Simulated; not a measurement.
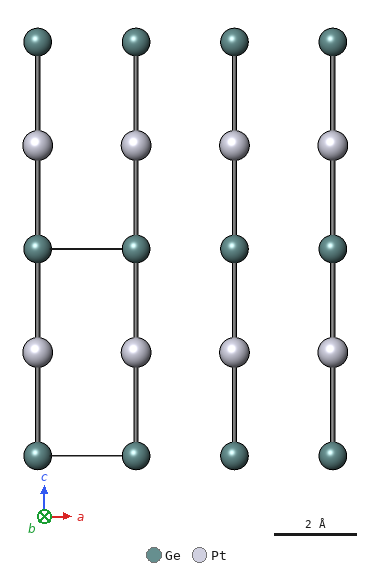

This is the input geometry for a relaxation of a crystal of GePt (a generated structure, set up in P6/mmm). Style: ball-and-stick. Shown: the cell of the calculation, repeated 3 × 1 × 2 with one cell outlined, along the b axis.

Computed with DFT PBE, scalar-relativistic, plane waves, PAW.

The input:
```yaml
crystal:
  lattice:
    - [2.7920621897, 0.0, 0.0]
    - [-1.3960310948, 2.4179967852, 0.0]
    - [0.0, 0.0, 5.0860580491]
  atoms:
    - { symbol: Ge, position: [0.0, 0.0, 0.0] }
    - { symbol: Pt, position: [0.0, 0.0, 0.5] }
basis:
  ecutwfc: 420
kpoints:
  mp_grid: { grid: [24, 24, 12] }
hamiltonian:
  xc: pbe
scf:
  occupations: { method: gaussian, width: 0.1 }
output:
  forces: true
  stress: true
  eigenvalues: true
  write_density: true
  write_potential: true
  elf: true
  volumetric_format: npy
relax:
  adjacent_minimum: "off"
  f_tol: 0.01
  max_steps: 80
  cell: { stress_tol: 0.05 }
```

Command:
```bash
dft run input.yaml --threads 1 --pin off --max-ram 2560MiB --backend cpu --events-out ev --progress --plain --runs-dir out
```

Predict the outcome.

Answer. No atom moves by more than 0.005 Å relative to the cell. The drawn cell changes as follows: a = b 2.792 → 2.806 Å (+0.5 %), c 5.086 → 5.089 Å (+0.1 %); the volume changes by +1.1 %. The space group stays P6/mmm (No. 191). Over 3 accepted moves (4 points after the start) the energy falls by 0.9 meV per atom. All forces vanish by symmetry, so only the cell relaxes. The pressure goes from 1.42 to 0.00 GPa. The SCF was repeated once at an unchanged geometry on a basis and grid sized afresh for the cell, which shifted the energy by 0.1 meV per atom at most. Cost: 2.8 min on 1 thread of Intel(R) Xeon(R) Processor @ 2.50GHz (Skylake/Cascade Lake), with other jobs on the host, peak memory 0.56 GiB.

The structure at the end:

```xyz
2
Lattice="2.8059 0.0000 0.0000 -1.4029 2.4300 0.0000 0.0000 0.0000 5.0890" Properties=species:S:1:pos:R:3 pbc="T T T"
Ge    0.0000    0.0000    0.0000
Pt    0.0000    0.0000    2.5445
```
